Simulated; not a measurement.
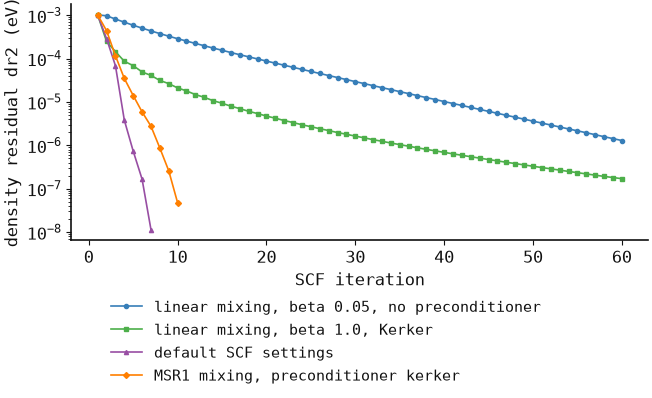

Convergence of one system under several settings.
- system: NaBF₄ (P1, 12 atoms in the cell)
- method: DFT, PBE, PAW, plane waves, scalar-relativistic; cutoff 420 eV, 3×3×2 k-mesh, Fermi–Dirac smearing of 0.03 eV
All start from atomic densities corrected by a trained network.

How did each run end?

Answer. “default SCF settings” converged in 7 iterations. “MSR1 mixing, preconditioner kerker” converged in 10 iterations. “linear mixing, beta 0.05, no preconditioner” stopped unconverged after 60 (slow but unfinished convergence). “linear mixing, beta 1.0, Kerker” stopped unconverged after 60 (slow but unfinished convergence).

Which is quickest by iteration count?

Answer. “default SCF settings”, with 7 against 10 for the next.

The converged runs agree in energy within 1 meV per atom.

Cost: 4 timed runs behind this (inputs of 12 atoms; 2 unconverged or failed) lasted 2.9 to 15 s of wall time each, on 2 threads (processor not recorded). The program was a development build.
